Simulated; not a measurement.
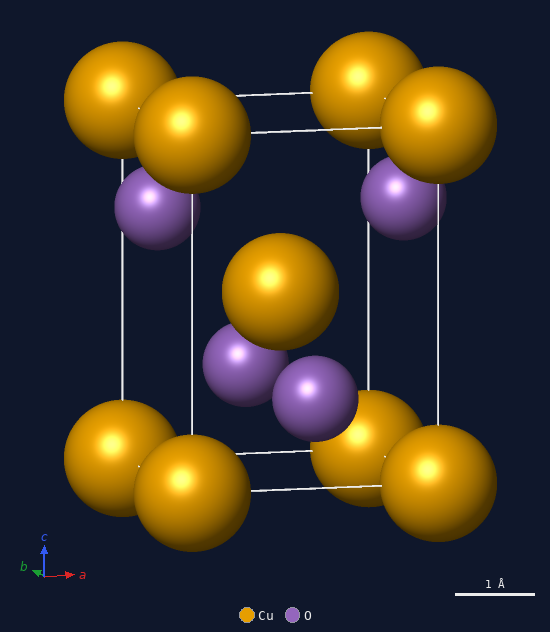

This spheres-only model is shown slightly off an axis. The frame is the simulation cell; atoms at its boundary are shown with their periodic copies.

```
CELL_PARAMETERS angstrom
2.29727 2.29727 0.00000
-2.29727 2.29727 0.00000
0.00000 0.00000 4.59454
ATOMIC_POSITIONS crystal
Cu 0.00000 0.00000 0.00000
Cu 0.50000 0.50000 0.50000
O 0.50000 0.00000 0.25000
O 0.00000 0.50000 0.75000
```

Setup: DFT, PAW plane waves, PBE+U; a cutoff energy of 420 eV, Brillouin-zone sampling on a 6×6×4 mesh, Fermi-Dirac smearing of 0.035 eV, U_eff = 5.35 eV on Cu d, collinear spins. The state is ferromagnetic.

Give the Bader charge of each element.

Answer. Cu +0.93 e; O -0.93 e.

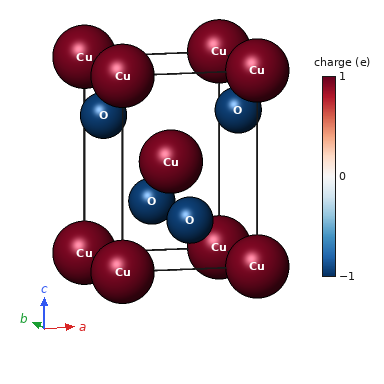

The atoms coloured by those charges.

About the cell: it is a generated cell, made by putting these elements into a known structure type (the compound may or may not exist in this form), and it is unrelaxed. It went into a calculation with the program.

The run behind this (4 atoms in its input) took 46 s of wall time on one thread (processor not recorded). The program was a development build.
